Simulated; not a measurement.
System: wurtzite CdTe, space group P6_3mc (No. 186), 4 atoms in the cell, relaxed with r2SCAN; unstrained, a = 4.634 Å, c = 7.596 Å (hexagonal axes). The cell is sheared in the xy plane (engineering strain), and the atoms are relaxed again with r2SCAN. Points keep the names of the unstrained cell; those that the strain makes unlike carry their reduced coordinates. PBE, built-in PAW set, no spin polarisation, no spin-orbit coupling, 6×6×4 k mesh, 420 eV cutoff, Fermi-Dirac smearing of 0.02 eV.

At 0 % the lowest conduction levels at the points plotted lie 0.70 eV (Γ), 1.98 eV (A), 2.26 eV (L (½ 0 ½)), 2.26 eV (L (0 ½ ½)) and 2.26 eV (L (½ ½ ½)) above the valence top at Γ.

Q: How does each level move from −5 % to 0 %?

A: Γ rises by 0.10 eV, A rises by 0.10 eV, L (½ 0 ½) rises by 0.17 eV, L (0 ½ ½) rises by 0.10 eV and L (½ ½ ½) stays within 0.03 eV. Unstrained, the L points are equivalent. At −5 % the lowest conduction level is 2.09 eV at L (½ 0 ½), 2.16 eV at L (0 ½ ½) and 2.23 eV at L (½ ½ ½) above the valence top, a splitting of 0.14 eV, or 28 meV for each 1 % of strain on average. The lowest is the one at Γ, over the whole range, so among these points the gap stays direct.

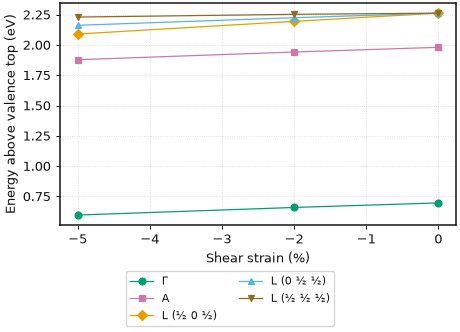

Lowest conduction level at each named k point, counted from the valence-band top at Γ.

| strain | Γ (eV) | A (eV) | L (½ 0 ½) (eV) | L (0 ½ ½) (eV) | L (½ ½ ½) (eV) |
| --- | --- | --- | --- | --- | --- |
| −5 % | 0.60 | 1.88 | 2.09 | 2.16 | 2.23 |
| −2 % | 0.66 | 1.94 | 2.19 | 2.22 | 2.25 |
| 0 % | 0.70 | 1.98 | 2.26 | 2.26 | 2.26 |

The strain splits the twofold valence top at Γ, and levels count from its highest part. Spin-orbit coupling is left out, which matters for Te. LDA, GGA and most meta-GGA functionals understate gaps. The usual form of CdTe is zincblende.

Cost: 3 timed runs behind this (PBE single point; inputs of 4 atoms) needed 4.3 to 22 s of wall time each, on 2 to 4 threads of Arm Neoverse V2 (where recorded). Some hosts were shared, and the program was a development build.
